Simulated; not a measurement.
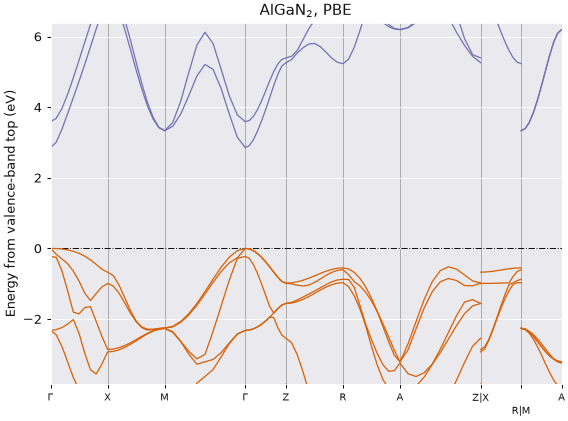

Band structure. Energies are counted from the top of the valence band.

**Which Bravais lattice do the labels of the path belong to?**

A primitive tetragonal lattice: the path Γ–X–M–Γ–Z–R–A–Z|X–R|M–A runs through the special points of its Brillouin zone.

Structure: AlGaN2 (ordered alloy on zincblende lattice), space group P-4m2 (No. 115), 4 atoms in the cell, relaxed with r2SCAN; a = 3.138 Å, c = 4.423 Å (tetragonal axes).

Method: PBE, built-in PAW set, no spin polarisation, no spin-orbit coupling, 8×8×6 k mesh, 420 eV cutoff, Fermi-Dirac smearing of 0.02 eV.

**Is there a gap? Give its size, its kind and where the band edges lie.**

The bands leave a gap. The gap along this path is 2.85 eV and direct: both edges lie at Γ.

**What are the direct gaps at Z, M and A?**

The direct gaps are 6.24 eV at Z, 5.59 eV at M and 9.41 eV at A.

**How many bands meet at the valence-band top?**

Two bands meet at the valence-band top at Γ: it is doubly degenerate (spin aside).

LDA, GGA and most meta-GGA functionals understate gaps. The cell is at 5 GPa in this functional. The cell was built by a generator and needn't be a form met in nature.

Cost: the PBE band structure behind this (4 atoms in its input) needed 3.6 s on 2 threads of Arm Neoverse V2. Launch command: `dft run input.yaml --threads 2 --pin off --max-ram 2211MiB --backend cpu --events-out ev --progress --plain --runs-dir out`. The host was shared, so the time is rough. The program was a development build.
